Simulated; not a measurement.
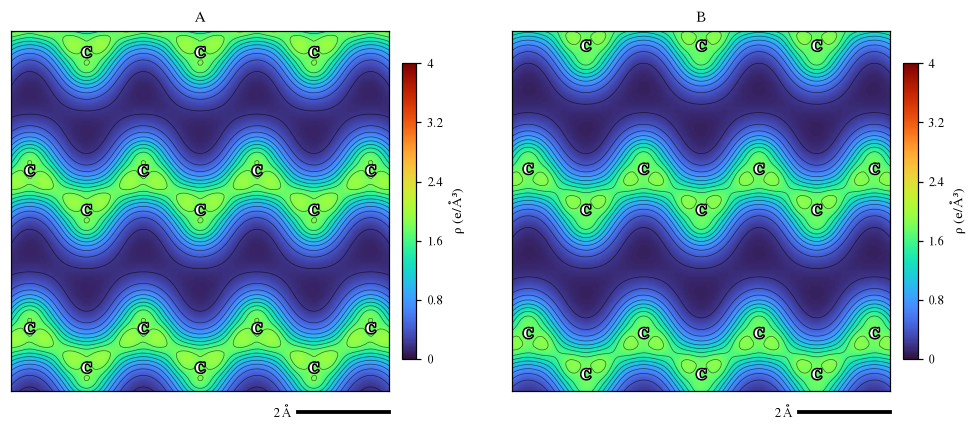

C. The valence pseudo-density of two cells that differ in size and shape, on the (011̄) plane of each (indices in the axes of the calculation cell), at one length scale and on one colour scale; one has 5.3 and the other 5.7 Å³ an atom.

All numbers below come from an electronic-structure code, DFT, HSE06, plane waves, PAW.

The density is the valence pseudo-density of a PAW calculation; it isn't the true density close to the nuclei.

The larger cell:

```cif
data_structure
_symmetry_space_group_name_H-M 'P 1'
_symmetry_Int_Tables_number 1
_cell_length_a 2.5275
_cell_length_b 2.5275
_cell_length_c 2.5427
_cell_angle_alpha 59.801
_cell_angle_beta 59.801
_cell_angle_gamma 60.398
_cell_volume 11.48
loop_
_atom_site_label
_atom_site_type_symbol
_atom_site_fract_x
_atom_site_fract_y
_atom_site_fract_z
_atom_site_occupancy
C1 C 0.00000 0.00000 0.00000 1
C2 C 0.25000 0.25000 0.25000 1
```

The smaller cell: a = 2.489 Å, b = 2.489 Å, c = 2.442 Å, α = 60.62°, β = 60.62°, γ = 58.76°.

### Which is the denser cell? Describe the effect of the change.

Panel A is the smaller cell, by 7 % in volume. From the larger cell to the smaller, the shortest C–C contact goes from 1.55 to 1.51 Å, and the density at its midpoint from 1.6 to 1.8 e/Å³; the pressure goes from −13 to 21 GPa.

Of two timed runs behind this (HSE06 single point; inputs of 2 atoms), the shorter needed 16 s of wall time and the longer 22 s, on one NVIDIA H100 GPU, with 2 threads of AMD EPYC 7R13 (Zen 3). The hosts were shared, so the times are rough. The program was a development build.
